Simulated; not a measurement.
**What a change does: band-structure calculation on SnGe2**

System: SnGe2 (P-3m1, 6 atoms in the cell).
Method of run A: DFT, PBE, plane waves, PAW, no spin polarisation.

The structure was built on a prototype by a generator. The geometry comes from this level: r2SCAN. Text and figures count atoms from 1; the logs count them from 0 in places.

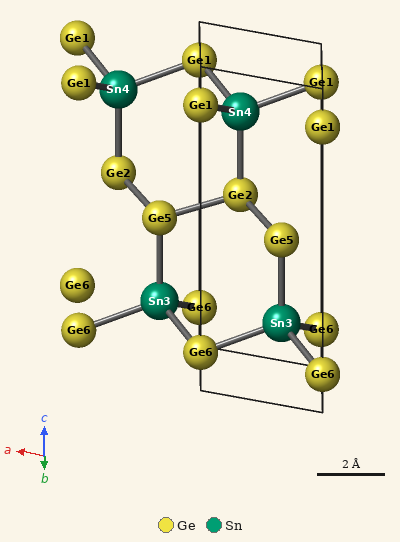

**Figure 1.** The input geometry (ball-and-stick view of the cell of the calculation, repeated 2 × 1 × 1, seen at an oblique angle; atoms are numbered from 1 in the order of the input). An atom can appear more than once, as a periodic image.

## Input, run A
```yaml
crystal:
  lattice:
    - [4.2416974336, 0.0, 0.0]
    - [-2.1208487168, 3.6734177327, 0.0]
    - [0.0, 0.0, 10.3577214411]
  atoms:
    - { symbol: Ge, position: [0.0, 0.0, 0.8818589599] }
    - { symbol: Ge, position: [0.6666666667, 0.3333333333, 0.5355174598] }
    - { symbol: Sn, position: [0.3333333333, 0.6666666667, 0.208018859] }
    - { symbol: Sn, position: [0.6666666667, 0.3333333333, 0.791981141] }
    - { symbol: Ge, position: [0.3333333333, 0.6666666667, 0.4644825402] }
    - { symbol: Ge, position: [0.0, 0.0, 0.1181410401] }
kpoints:
  mp_grid: { grid: [12, 12, 4] }
  band_path:
    path:
      - [0.0, 0.0, 0.0]
      - [0.5, 0.0, 0.0]
      - [0.3333333333, 0.3333333333, 0.0]
      - [0.0, 0.0, 0.5]
      - [0.5, 0.0, 0.5]
      - [0.3333333333, 0.3333333333, 0.5]
    npoints: 1
hamiltonian:
  xc: pbe
scf:
  occupations: { method: fermi_dirac, width: 0.02 }
  n_extra_bands: 5
output:
  forces: true
  stress: true
  eigenvalues: true
```

Launched with:
```bash
dft run input.yaml --threads 2 --pin off --max-ram 3686MiB --backend cpu --events-out ev --progress --plain --runs-dir out
```

Hardware: 2 threads of Arm Neoverse V1, 24 GiB of memory available, shared host.

## Output, shortened to warnings, some set-up lines, iterations and results (run A)
```
Basis set: ecut = 420 eV, 3185 PW (Γ), exchange–correlation on 60×60×144 points (8 copies of the dense FFT grid, shifted against one another)
Symmetry: 12 space group operations
k-points: 69 of 576
Initial density: superposition of atomic densities (neutral atoms: chi_scale 0, normalization atom), corrected by the library's trained network
[...]
SCF iter   1: F=—  HF=-29228.021309 eV  |F-HF|=—  |Δ(HF+E_count)|=         —  Δρ=1.59e-3  dr2=1.19e-2  ethr=1.77e-3  ⟨swp⟩=6.8  Hψ=12315  notcnv=0
SCF iter   2: F=—  HF=-29228.022074 eV  |F-HF|=—  |Δ(HF+E_count)|=   7.64e-4  Δρ=1.86e-3  dr2=2.34e-2  ethr=1.42e-5  ⟨swp⟩=3.0  Hψ=7245  notcnv=0  defer=53
SCF iter   3: F=—  HF=-29228.016510 eV  |F-HF|=—  |Δ(HF+E_count)|=   5.56e-3  Δρ=4.33e-4  dr2=2.19e-3  ethr=1.42e-5  ⟨swp⟩=3.1  Hψ=5946  notcnv=0  defer=53
SCF iter   4: F=—  HF=-29228.016175 eV  |F-HF|=—  |Δ(HF+E_count)|=   3.35e-4  Δρ=9.28e-5  dr2=2.05e-5  ethr=2.61e-6  ⟨swp⟩=2.0  Hψ=4048  notcnv=0  defer=53
SCF iter   5: F=—  HF=-29228.016082 eV  |F-HF|=—  |Δ(HF+E_count)|=   9.30e-5  Δρ=3.48e-5  dr2=1.76e-6  ethr=2.45e-8  ⟨swp⟩=2.0  Hψ=6128  notcnv=0  defer=53
SCF iter   6: F=—  HF=-29228.016082 eV  |F-HF|=—  |Δ(HF+E_count)|=   3.55e-7  Δρ=9.92e-6  dr2=1.67e-7  ethr=2.09e-9  ⟨swp⟩=2.0  Hψ=5738  notcnv=0  defer=53
SCF iter   7: F=-29228.016082 eV  HF=-29228.016082 eV  |F-HF|=1.29e-8  |Δ(HF+E_count)|=  9.86e-10  Δρ=3.69e-6  dr2=1.77e-8  ethr=1.19e-10  ⟨swp⟩=8.9  Hψ=13049  notcnv=0
SCF 1 converged in 7 iterations: F = -29228.016082 eV  dr2 = 1.77e-8
NSCF: frozen V_eff on 6 k-points
SCF converged after 7 iterations
Free energy (F): -29228.016082 eV
Harris-Foulkes:  -29228.016082 eV  (|F-HF|=1.29e-8)
Internal energy: -29228.015209 eV  (E = F + TS)
E sigma→0 (E₀):  -29228.015646 eV
Entropy (-TS):   -0.000873 eV (-0.145 meV/atom)
Fermi energy:    8.093885 eV
--- Per-component energies (eV) ---
  E_band       = -864.128946
  E_kinetic    = 819.261721
  E_local      = -12383.774414  (includes V_loc(G=0)·N_el)
  E_nonlocal   = 1608.063297
  E_hartree    = 5753.051361
  E_xc         = -1065.546488
  E_vxc        = -448.401877  (∫ρ·V_xc dr)
  E_paw        = -16354.260105  (= ΣΔE_a)
  E_vpaw       = -1965.369809  (= ΣTr[D̂ρ^β])
  E_aug_tail   = 0.001223  (compensation charges beyond the density's cutoff)
  E_ewald      = -7604.811805
  E_smearing   = -0.000873  (= −TS)
  E_closure    = -0.000000  (closes the sum)
  Σ components = -29228.016082   (vs F -29228.016082, Δ=0.00e0)
--- Forces (eV/Å), atoms counted from 1 ---
  atom   1  Ge    -0.00000000    -0.00000000    -0.04929386
  atom   2  Ge     0.00000000    -0.00000000     0.05005667
  atom   3  Sn    -0.00000000    -0.00000000     0.01291487
  atom   4  Sn     0.00000000     0.00000000    -0.01291487
  atom   5  Ge     0.00000000     0.00000000    -0.05005667
  atom   6  Ge     0.00000000     0.00000000     0.04929386
  max |Σ_I F_I| component: 9.25e-18 eV/Å
--- Stress (GPa, compression-positive) ---
        2.064237       0.000000       0.000000
        0.000000       2.064237      -0.000000
        0.000000      -0.000000       2.642066
  P = ⅓ Tr σ = 2.2568 GPa (22.568 kbar)
```

The input of run B differs as follows (lines with − go, lines with + come):
```diff
-  mp_grid: { grid: [12, 12, 4] }
+  mp_grid: { grid: [6, 6, 2] }
+basis:
+  ecutwfc: 260
```

What does this change do to the results?

The free energy of run B is 670.6 meV per atom higher, the joint effect of these numerical settings. The largest force goes from 0.050 to 0.134 eV/Å. The SCF takes 8 iterations against 7. The irreducible k-points go from 69 to 14. The plane waves at Γ go from 3185 to 1563. On the same kind of shared host run B took about 0.13 times as long.

## Output, shortened to warnings, some set-up lines, iterations and results (run B)
```
Warning: basis.ecutwfc = 260 eV is below the records' recommended 420 eV, and the density's cutoff is lower with it unless basis.ecutrho_ratio is high enough to keep the records' density cutoff: compare with a run at a higher cutoff
Basis set: ecut = 260 eV, 1563 PW (Γ), exchange–correlation on 48×48×120 points (8 copies of the dense FFT grid, shifted against one another)
Symmetry: 12 space group operations
k-points: 14 of 72
Initial density: superposition of atomic densities (neutral atoms: chi_scale 0, normalization atom), corrected by the library's trained network
[...]
SCF iter   1: F=—  HF=-29224.276519 eV  |F-HF|=—  |Δ(HF+E_count)|=         —  Δρ=6.17e-3  dr2=3.68e-2  ethr=1.77e-3  ⟨swp⟩=6.5  Hψ=2369  notcnv=0
SCF iter   2: F=—  HF=-29224.247378 eV  |F-HF|=—  |Δ(HF+E_count)|=   2.91e-2  Δρ=1.44e-2  dr2=2.05e-1  ethr=4.38e-5  ⟨swp⟩=3.0  Hψ=2080  notcnv=0  defer=10
SCF iter   3: F=—  HF=-29223.994971 eV  |F-HF|=—  |Δ(HF+E_count)|=   2.52e-1  Δρ=7.07e-4  dr2=1.46e-3  ethr=4.38e-5  ⟨swp⟩=3.0  Hψ=1355  notcnv=0  defer=10
SCF iter   4: F=—  HF=-29223.992282 eV  |F-HF|=—  |Δ(HF+E_count)|=   2.69e-3  Δρ=1.59e-4  dr2=5.97e-5  ethr=1.74e-6  ⟨swp⟩=2.0  Hψ=1288  notcnv=0  defer=10
SCF iter   5: F=—  HF=-29223.992192 eV  |F-HF|=—  |Δ(HF+E_count)|=   9.04e-5  Δρ=5.62e-5  dr2=8.33e-6  ethr=7.11e-8  ⟨swp⟩=2.0  Hψ=1246  notcnv=0  defer=10
SCF iter   6: F=—  HF=-29223.992193 eV  |F-HF|=—  |Δ(HF+E_count)|=   7.36e-7  Δρ=1.49e-5  dr2=8.61e-7  ethr=9.92e-9  ⟨swp⟩=2.0  Hψ=1115  notcnv=0  defer=10
SCF iter   7: F=—  HF=-29223.992193 eV  |F-HF|=—  |Δ(HF+E_count)|=   4.96e-7  Δρ=6.84e-6  dr2=1.12e-7  ethr=1.03e-9  ⟨swp⟩=2.0  Hψ=1231  notcnv=0  defer=10
SCF iter   8: F=-29223.992193 eV  HF=-29223.992193 eV  |F-HF|=4.59e-9  |Δ(HF+E_count)|=  7.24e-10  Δρ=1.64e-6  dr2=1.27e-8  ethr=1.19e-10  ⟨swp⟩=7.8  Hψ=2397  notcnv=0
SCF 1 converged in 8 iterations: F = -29223.992193 eV  dr2 = 1.27e-8
NSCF: frozen V_eff on 6 k-points
SCF converged after 8 iterations
Free energy (F): -29223.992193 eV
Harris-Foulkes:  -29223.992193 eV  (|F-HF|=4.59e-9)
Internal energy: -29223.990365 eV  (E = F + TS)
E sigma→0 (E₀):  -29223.991279 eV
Entropy (-TS):   -0.001828 eV (-0.305 meV/atom)
Fermi energy:    7.966051 eV
--- Per-component energies (eV) ---
  E_band       = -897.857083
  E_kinetic    = 827.442653
  E_local      = -12402.549728  (includes V_loc(G=0)·N_el)
  E_nonlocal   = 1650.083041
  E_hartree    = 5767.269630
  E_xc         = -1066.049164
  E_vxc        = -448.846978  (∫ρ·V_xc dr)
  E_paw        = -16395.231191  (= ΣΔE_a)
  E_vpaw       = -2058.380522  (= ΣTr[D̂ρ^β])
  E_aug_tail   = -0.143801  (compensation charges beyond the density's cutoff)
  E_ewald      = -7604.811805
  E_smearing   = -0.001828  (= −TS)
  E_closure    = 0.000000  (closes the sum)
  Σ components = -29223.992193   (vs F -29223.992193, Δ=0.00e0)
--- Forces (eV/Å), atoms counted from 1 ---
  atom   1  Ge    -0.00000000    -0.00000000    -0.02959446
  atom   2  Ge     0.00000000    -0.00000000    -0.13426645
  atom   3  Sn    -0.00000000    -0.00000000     0.00167802
  atom   4  Sn     0.00000000     0.00000000    -0.00167802
  atom   5  Ge     0.00000000     0.00000000     0.13426645
  atom   6  Ge     0.00000000     0.00000000     0.02959446
  max |Σ_I F_I| component: 1.04e-17 eV/Å
--- Stress (GPa, compression-positive) ---
        2.200689       0.000000       0.000000
       -0.000000       2.200689      -0.000000
        0.000000      -0.000000       2.515665
  P = ⅓ Tr σ = 2.3057 GPa (23.057 kbar)
```

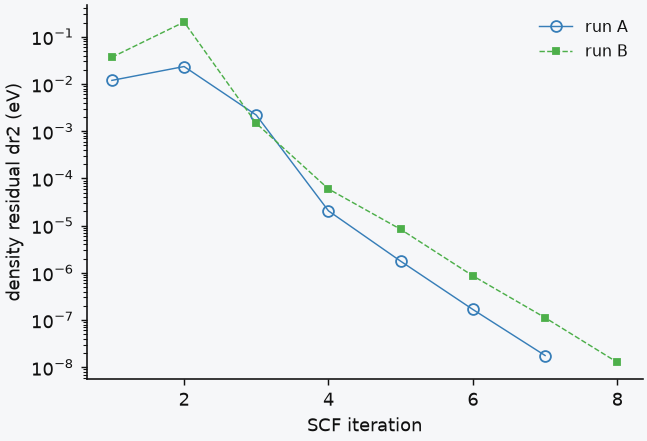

**Figure 2.** Convergence of the two runs: density residual dr2 against the SCF iteration. Run A takes 7 iterations in all, and run B takes 8.

## The two runs side by side

```csv
quantity,run A,run B
outcome,converged,converged
free energy per atom (eV),−4871.3360,−4870.6654
gap on the mesh (eV),0.00,0.00
pressure (GPa),2.26,2.31
largest force (eV/Å),0.050,0.134
SCF iterations,7,8
irreducible k-points,69,14
plane waves at Γ,3185,1563
wall time (shared host),21 s,2.7 s
```

For run B: Warnings: the cutoff is below the recommended one.
